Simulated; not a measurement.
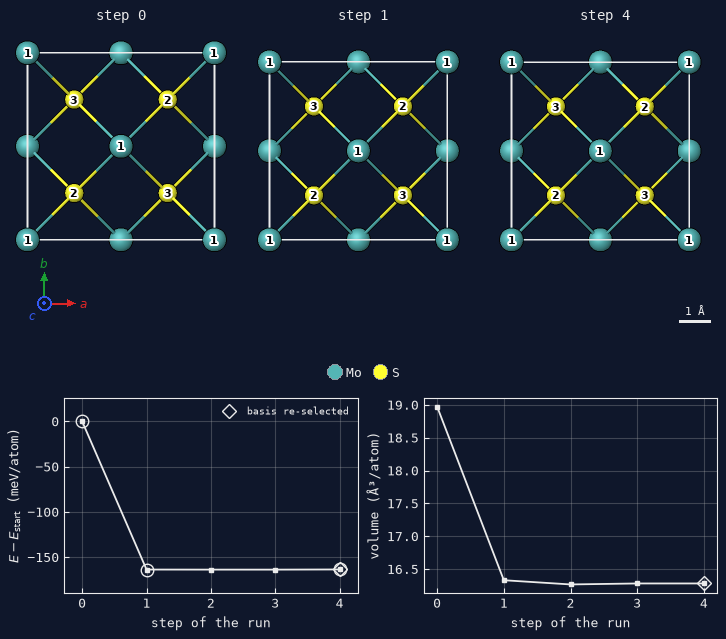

Frames of a relaxation of crystalline MoS2 (built on the CaF2-225 type type), marked on the history of the run. A ball-and-stick model of the conventional cell (4 times the calculation's cell), seen along the c axis. Lengths and directions refer to the drawn axes.

Method: DFT, PBEsol, plane waves, PAW.

The input:
```yaml
crystal:
  lattice:
    - [0.0, 3.05315194, 3.05315194]
    - [3.05315194, 0.0, 3.05315194]
    - [3.05315194, 3.05315194, 0.0]
  atoms:
    - { symbol: Mo, position: [0.0, 0.0, 0.0] }
    - { symbol: S, position: [0.75, 0.75, 0.75] }
    - { symbol: S, position: [0.25, 0.25, 0.25] }
kpoints:
  mp_grid: { grid: [6, 6, 6] }
hamiltonian:
  xc: pbesol
scf:
  occupations: { method: fermi_dirac, width: 0.03 }
relax:
  f_tol: 0.01
  cell: {}
  max_steps: 120
```

Launched with:
```bash
dft run input.yaml --threads 2 --pin off --max-ram 29491MiB --backend cpu --events-out ev --progress --plain --runs-dir out
```

Q: What happens along the run?

A: The energy falls by 163 meV per atom in 3 accepted moves (4 points after the start). All forces vanish by symmetry, so only the cell relaxes. Pressure: −16.92 GPa at the start and 0.00 GPa at the end. The SCF was repeated once at an unchanged geometry on a basis and grid sized afresh for the cell, which shifted the energy by 0.2 meV per atom at most. The atoms keep their places relative to the cell (all moves are under 0.005 Å). Cell: a = b = c 6.106 → 5.803 Å (−5.0 %). Volume −14.2 %. Near-neighbour distances that change, for instance: Mo1–S2 2.644 → 2.513 Å. The space group stays Fm-3m (No. 225). The run took 1.9 s on 2 threads of AMD EPYC 7R13 Processor (Zen 3), on a shared host, peak memory 0.47 GiB. Energy changes below include the shifts from bases selected anew. From step 0 to 1: volume −13.9 %, energy −164 meV per atom. From step 1 to 4: volume −0.3 %, energy +0.1 meV per atom.
